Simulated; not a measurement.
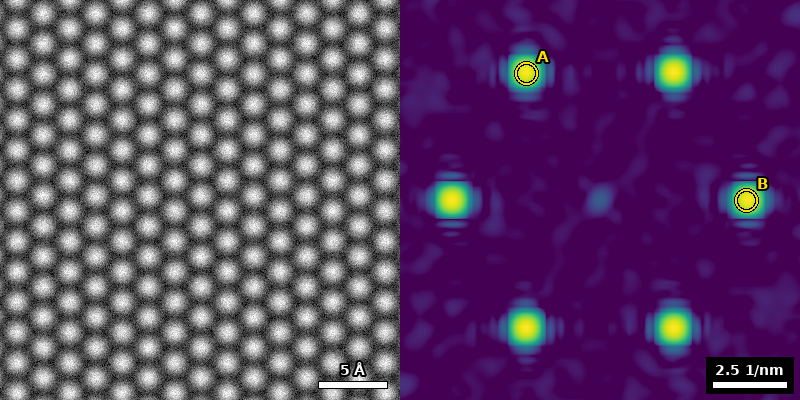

Z-contrast image of Mn (P6/mmm, No. 191) along [001]. Simulated incoherent Z contrast: every atom adds Z^1.8 spread by a probe of 1.30 Å full width; channelling and multiple scattering are left out. The probe carries 15 % of its weight in a tail 2.5 times as wide. The display is stretched by a gamma of 0.65; percentages refer to the linear signal. Shot noise was added. Structure used: the end point of a relaxation with DFT, BLYP, plane waves (420 eV) with PAW, scalar-relativistic; the starting structure was generated, so it need not be a known form of this composition.

The right panel is the modulus of the image's Fourier transform on a logarithmic scale.

a = 3.947 Å, b = 3.947 Å, c = 2.489 Å, α = 90.00°, β = 90.00°, γ = 120.00°

Question: Index the marked spots and give their plane spacings (the zone axis points at the viewer; indices equivalent by symmetry, or all signs reversed, are as good).

Answer: A: (-2 1 0), d = 1.97 Å; B: (110), d = 1.97 Å. A and B enclose 120°, and every spot obeys the zone law hu + kv + lw = 0 for [001].

The BLYP relaxation behind this (3 atoms in its input) took 14 s (wall time) on 2 threads (processor not recorded). The program was a development build.
